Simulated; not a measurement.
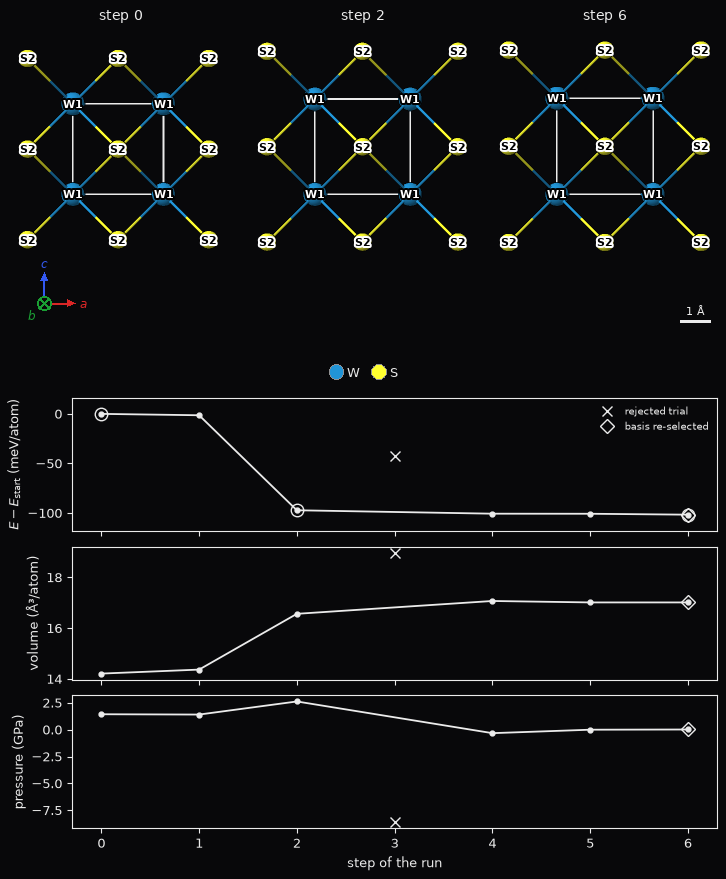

Frames of a relaxation of crystalline WS (built on the CsCl (B2) type), marked on the history of the run. Style: ball-and-stick. Shown: the cell of the calculation, along the b axis.

Method: DFT PBE+U, scalar-relativistic, plane waves, PAW.

Input file:
```yaml
crystal:
  lattice:
    - [3.0517160747, 0.0, 0.0]
    - [0.0, 3.0517160747, 0.0]
    - [0.0, 0.0, 3.0517160747]
  atoms:
    - { symbol: W, position: [0.0, 0.0, 0.0] }
    - { symbol: S, position: [0.5, 0.5, 0.5] }
basis:
  ecutwfc: 420
kpoints:
  mp_grid: { grid: [14, 14, 14] }
hamiltonian:
  xc: pbe
  hubbard: { sites: [{ species: W, l: d, u_eff: 6.2 }] }
scf:
  occupations: { method: gaussian, width: 0.1 }
output:
  forces: true
  stress: true
  eigenvalues: true
  write_density: true
  write_potential: true
  elf: true
  volumetric_format: npy
relax:
  adjacent_minimum: "off"
  f_tol: 0.01
  max_steps: 80
  cell: { stress_tol: 0.05 }
```

Run as
```bash
dft run input.yaml --threads 1 --pin off --max-ram 2560MiB --backend cpu --events-out ev --progress --plain --runs-dir out
```

Q: Describe the path.

A: The atoms keep their places relative to the cell (all moves are under 0.005 Å). The drawn cell changes as follows: a = b = c 3.052 → 3.240 Å (+6.2 %); the volume changes by +19.7 %. Among the contacts that change: W1–W1 3.052 → 3.240 Å, W1–S2 2.643 → 2.806 Å. The space group stays Pm-3m (No. 221). Over 4 accepted moves (6 points after the start) the energy falls by 102 meV per atom. All forces vanish by symmetry, so only the cell relaxes. Pressure: 1.44 GPa at the start and 0.02 GPa at the end. The line search rejected the trial step at point 3 of the run, counted from 0. The SCF was repeated once at an unchanged geometry on a basis and grid sized afresh for the cell, which shifted the energy by 0.9 meV per atom at most. Energy changes below include the shifts from bases selected anew. From step 0 to 2: volume +16.6 %, energy −97.2 meV per atom. From step 2 to 6: volume +2.7 %, energy −4.4 meV per atom.

Cost: the PBE+U cell relaxation behind this (2 atoms in its input) took 69 s (wall time) on one thread of AMD EPYC (Zen 3), with a peak memory of 0.41 GiB. The host was shared, so the time is rough. The program was a development build.
